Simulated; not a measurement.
## Two runs on BP

System: BP (I-4m2, 2 atoms in the cell).
Method of run A: DFT, r2SCAN, plane waves, PAW, no spin polarisation.

The structure was built on a prototype by a generator. The geometry comes from this level: r2SCAN (a point of a series of strains). Text and figures count atoms from 1; the logs count them from 0 in places.

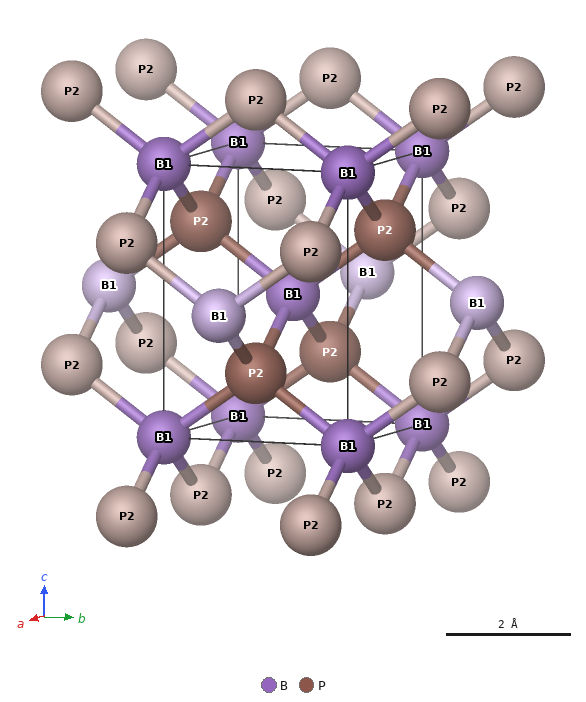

The structure (ball-and-stick view of the cell 2 times as large as that of the calculation, set on its symmetry axes, seen slightly off an axis; neighbours outside the cell are drawn fainter; atoms are numbered from 1 in the order of the input). Near neighbours in the crystal (not all of them lie inside the picture): B has 4 P at 1.95 Å; P has 4 B at 1.95 Å.

## Input, run A
```yaml
crystal:
  lattice:
    - [0.0, 2.2683156724, 2.2254445061]
    - [2.2683156724, 0.0, 2.2254445061]
    - [2.2683156724, 2.2683156724, 0.0]
  atoms:
    - { symbol: B, position: [0.0, 0.0, 0.0] }
    - { symbol: P, position: [0.25, 0.25, 0.25] }
kpoints:
  mp_grid: { grid: [10, 10, 10] }
  band_path:
    path:
      - [0.0, 0.0, 0.0]
      - [-0.5, -0.5, 0.0]
      - [-0.375, -0.375, 0.25]
      - [-0.375, 0.0, 0.375]
      - [0.0, 0.0, 0.5]
      - [-0.5, -0.25, 0.25]
      - [0.0, 0.4, 0.4]
    npoints: 1
hamiltonian:
  xc: r2scan
scf:
  occupations: { method: fixed }
  n_extra_bands: 4
output:
  forces: true
  stress: true
  eigenvalues: true
```

Hardware: 4 threads of an Arm (aarch64) CPU, shared host.

## Output, shortened to warnings, some set-up lines, iterations and results (run A)
```
Basis set: ecut = 500 eV, 569 PW (Γ), exchange–correlation on 96×96×96 points (64 copies of the dense FFT grid, shifted against one another)
Symmetry: 8 space group operations
k-points: 102 of 1000 (time reversal used)
Initial density: superposition of atomic densities (neutral atoms: chi_scale 0, normalization atom), corrected by the library's trained network
[...]
SCF iter   1: F=—  HF=-916.640396 eV  |F-HF|=—  |Δ(HF+E_count)|=         —  Δρ=4.36e-3  dr2=2.16e-3  dr2_τ=1.39e-1  ethr=1.77e-3  ⟨swp⟩=5.1  Hψ=6004  notcnv=0  defer=194
SCF iter   2: F=—  HF=-916.677538 eV  |F-HF|=—  |Δ(HF+E_count)|=   3.71e-2  Δρ=2.96e-3  dr2=9.30e-4  dr2_τ=3.77e-5  ethr=2.70e-5  ⟨swp⟩=3.0  Hψ=2428  notcnv=0  defer=202
SCF iter   3: F=—  HF=-916.677684 eV  |F-HF|=—  |Δ(HF+E_count)|=   1.46e-4  Δρ=1.03e-3  dr2=2.46e-4  dr2_τ=1.72e-5  ethr=1.16e-5  ⟨swp⟩=2.7  Hψ=1397  notcnv=0  defer=202
SCF iter   4: F=—  HF=-916.677630 eV  |F-HF|=—  |Δ(HF+E_count)|=   5.42e-5  Δρ=2.94e-4  dr2=1.06e-5  dr2_τ=7.09e-7  ethr=3.08e-6  ⟨swp⟩=2.5  Hψ=1267  notcnv=0  defer=199
SCF iter   5: F=—  HF=-916.677631 eV  |F-HF|=—  |Δ(HF+E_count)|=   1.22e-6  Δρ=4.60e-5  dr2=2.11e-7  dr2_τ=2.43e-8  ethr=1.33e-7  ⟨swp⟩=2.1  Hψ=1213  notcnv=0  defer=183
SCF iter   6: F=-916.677631 eV  HF=-916.677631 eV  |F-HF|=5.68e-9  |Δ(HF+E_count)|=   5.70e-8  Δρ=8.29e-6  dr2=6.84e-9  dr2_τ=5.44e-10  ethr=1.25e-9  ⟨swp⟩=8.1  Hψ=5177  …
SCF 1 converged in 6 iterations: F = -916.677631 eV  dr2 = 6.84e-9
NSCF: frozen V_eff on 7 k-points
SCF converged after 6 iterations
Free energy (F): -916.677631 eV
Harris-Foulkes:  -916.677631 eV  (|F-HF|=5.68e-9)
Internal energy: -916.677631 eV  (E = F + TS)
E sigma→0 (E₀):  -916.677631 eV
Fermi energy:    9.642737 eV
--- Per-component energies (eV) ---
  E_band       = 20.652975
  E_kinetic    = 122.465854
  E_local      = -65.401853  (includes V_loc(G=0)·N_el)
  E_nonlocal   = 44.292752
  E_hartree    = 16.801143
  E_xc         = -91.425453
  E_vxc        = -108.596858  (∫ρ·V_xc dr)
  E_paw        = -655.886777  (= ΣΔE_a)
  E_vpaw       = -10.662199  (= ΣTr[D̂ρ^β])
  E_aug_tail   = -0.000001  (compensation charges beyond the density's cutoff)
  E_vtau       = 4.953040  (kinetic-family band-sum trace: ∫τ·v_τ [+ j·A + Jᵃ·Aᵃ] dr)
  E_ewald      = -287.414013
  E_core_change = -0.109284  (= ΣΔE_core)
  E_smearing   = -0.000000  (= −TS)
  E_closure    = -0.000000  (closes the sum)
  Σ components = -916.677631   (vs F -916.677631, Δ=0.00e0)
--- Forces (eV/Å), atoms counted from 1 ---
  atom   1  B      0.00000000     0.00000000    -0.00000000
  atom   2  P     -0.00000000     0.00000000    -0.00000000
  max |Σ_I F_I| component: 1.39e-16 eV/Å
--- Stress (GPa, compression-positive) ---
        1.520643      -0.000000       0.000000
        0.000000       1.520643       0.000000
        0.000000       0.000000       6.961703
  P = ⅓ Tr σ = 3.3343 GPa (33.343 kbar)
```

For run B the input was changed thus:
```diff
-  xc: r2scan
+  xc: pbe
-  occupations: { method: fixed }
+  occupations: { method: fermi_dirac, width: 0.02 }
```

Predict how the results change.

The total energies belong to different methods, so their difference says nothing on which is more stable or more accurate. The gap on the mesh goes from 1.09 to 0.93 eV. The pressure goes from 3.33 to 4.57 GPa. The functional changes from r2SCAN to PBE. The number of SCF iterations is the same. The default cutoff goes from 500 to 420 eV with the change. The plane waves at Γ go from 569 to 459.

## Output, shortened to warnings, some set-up lines, iterations and results (run B)
```
Basis set: ecut = 420 eV, 459 PW (Γ), exchange–correlation on 48×48×48 points (8 copies of the dense FFT grid, shifted against one another)
Symmetry: 8 space group operations
k-points: 102 of 1000 (time reversal used)
Initial density: superposition of atomic densities (neutral atoms: chi_scale 0, normalization atom), corrected by the library's trained network
[...]
SCF iter   1: F=—  HF=-912.433526 eV  |F-HF|=—  |Δ(HF+E_count)|=         —  Δρ=1.60e-3  dr2=4.86e-4  ethr=1.77e-3  ⟨swp⟩=6.2  Hψ=7668  notcnv=0
SCF iter   2: F=—  HF=-912.433649 eV  |F-HF|=—  |Δ(HF+E_count)|=   1.23e-4  Δρ=8.67e-4  dr2=1.60e-4  ethr=6.08e-6  ⟨swp⟩=2.2  Hψ=2147  notcnv=0
SCF iter   3: F=—  HF=-912.433625 eV  |F-HF|=—  |Δ(HF+E_count)|=   2.44e-5  Δρ=4.09e-4  dr2=1.76e-5  ethr=2.00e-6  ⟨swp⟩=2.0  Hψ=1168  notcnv=0
SCF iter   4: F=—  HF=-912.433647 eV  |F-HF|=—  |Δ(HF+E_count)|=   2.17e-5  Δρ=1.15e-4  dr2=3.62e-6  ethr=2.20e-7  ⟨swp⟩=2.0  Hψ=1224  notcnv=0
SCF iter   5: F=—  HF=-912.433646 eV  |F-HF|=—  |Δ(HF+E_count)|=   8.37e-7  Δρ=2.07e-5  dr2=1.18e-7  ethr=4.53e-8  ⟨swp⟩=2.0  Hψ=1204  notcnv=0
SCF iter   6: F=-912.433646 eV  HF=-912.433646 eV  |F-HF|=5.92e-9  |Δ(HF+E_count)|=   2.53e-8  Δρ=5.37e-6  dr2=8.28e-9  ethr=1.25e-9  ⟨swp⟩=5.0  Hψ=4050  notcnv=0
SCF 1 converged in 6 iterations: F = -912.433646 eV  dr2 = 8.28e-9
NSCF: frozen V_eff on 7 k-points
SCF converged after 6 iterations
Free energy (F): -912.433646 eV
Harris-Foulkes:  -912.433646 eV  (|F-HF|=5.92e-9)
Internal energy: -912.433646 eV  (E = F + TS)
E sigma→0 (E₀):  -912.433646 eV
Fermi energy:    10.120438 eV
--- Per-component energies (eV) ---
  E_band       = 23.764954
  E_kinetic    = 122.697912
  E_local      = -66.458990  (includes V_loc(G=0)·N_el)
  E_nonlocal   = 45.157773
  E_hartree    = 16.793100
  E_xc         = -95.194090
  E_vxc        = -100.966974  (∫ρ·V_xc dr)
  E_paw        = -648.015339  (= ΣΔE_a)
  E_vpaw       = -10.251100  (= ΣTr[D̂ρ^β])
  E_aug_tail   = 0.000001  (compensation charges beyond the density's cutoff)
  E_ewald      = -287.414013
  E_smearing   = -0.000000  (= −TS)
  E_closure    = 0.000000  (closes the sum)
  Σ components = -912.433646   (vs F -912.433646, Δ=0.00e0)
--- Forces (eV/Å), atoms counted from 1 ---
  atom   1  B      0.00000000     0.00000000     0.00000000
  atom   2  P     -0.00000000     0.00000000     0.00000000
  max |Σ_I F_I| component: 1.67e-16 eV/Å
--- Stress (GPa, compression-positive) ---
        2.890539      -0.000000       0.000000
       -0.000000       2.890539       0.000000
       -0.000000       0.000000       7.942781
  P = ⅓ Tr σ = 4.5746 GPa (45.746 kbar)
```

## The two runs side by side

```tsv
quantity	run A	run B
outcome	converged	converged
free energy per atom (eV)	−458.3388	−456.2168
gap on the mesh (eV)	1.09	0.93
pressure (GPa)	3.33	4.57
largest force (eV/Å)	0.000	0.000
SCF iterations	6	6
irreducible k-points	102	102
plane waves at Γ	569	459
wall time (shared host)	1.8 s	0.99 s
```
